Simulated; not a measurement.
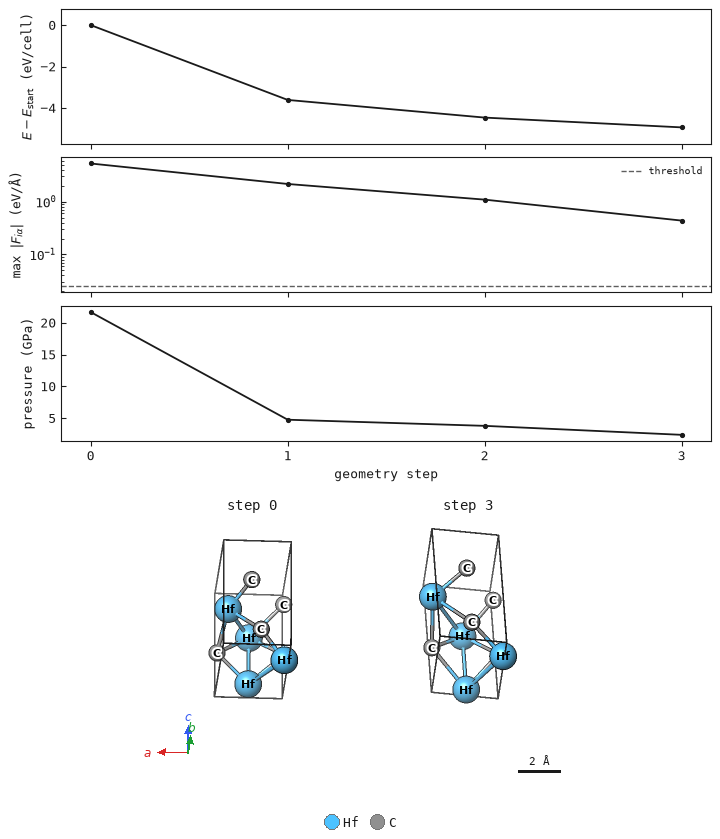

First and last geometry of a relaxation of a crystal of HfC (a generated structure, set up in P1) (coarse preliminary run), with the history of the run. The picture is a ball-and-stick view of the cell of the calculation, seen from a free direction.

All numbers below come from DFT PBE, scalar-relativistic, plane waves, PAW. Set-up: plane-wave cutoff 420 eV; k-point mesh 6 × 4 × 4; occupations gaussian; smearing width 0.2 eV; no spin polarisation; cell and atoms relaxed; force threshold 0.025 eV/Å; at most 60 steps.

Did the run converge, and what did it change?

The run was cut off at its time limit before it had confirmed the relaxation, so the last structure need not be the relaxed one. After 3 geometry steps the energy has fallen by 4.936 eV per cell of the calculation. Largest force component: 5.3 eV/Å at the start, 0.44 eV/Å at the end. The pressure goes from 21.67 to 2.40 GPa. The largest move relative to the cell is that of a Hf atom, 0.49 Å roughly along [2 1 0]. Largest moves by element: Hf 0.49 Å, C 0.32 Å. The drawn cell changes as follows: a 3.287 → 3.250 Å (−1.1 %), b 5.503 → 5.621 Å (+2.1 %), c 5.740 → 5.901 Å (+2.8 %), α 90.7° → 88.9°, β 90.2° → 81.8°, γ 91.1° → 90.6°; the volume changes by +2.7 %. Among the contacts that change: Hf–Hf 2.631 → 3.314 Å, Hf–Hf 3.764 → 3.213 Å, C–Hf 2.144 → 2.628 Å, C–Hf 2.700 → 2.274 Å. Bond angles that change, for instance: Hf–C–Hf 149.1° → 128.8°, Hf–C–Hf 120.1° → 137.3°, Hf–C–Hf 71.6° → 87.2°. The space group stays P1 (No. 1). The run took 5.2 min on 1 thread of Arm Neoverse V1, with other jobs on the host, peak memory 0.54 GiB.
